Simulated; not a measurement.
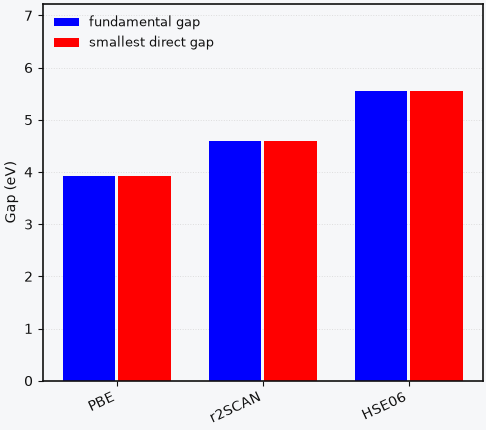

Gaps of MgO, space group Cmc2_1, 4 atoms in the cell, wurtzite type, uniaxial (x) strain −4.8%, at several levels of theory on one cell (plane waves and PAW; edges over the mesh and the special points).

> How does the gap depend on the level, and does its kind change?

In rising order: PBE 3.92 eV, r2SCAN 4.60 eV and HSE06 5.55 eV. It is direct at every level.

Cost: 3 timed runs behind this (inputs of 4 atoms) needed 3.3 to 17 s of wall time each, on 4 threads (processor not recorded). The program was a development build.
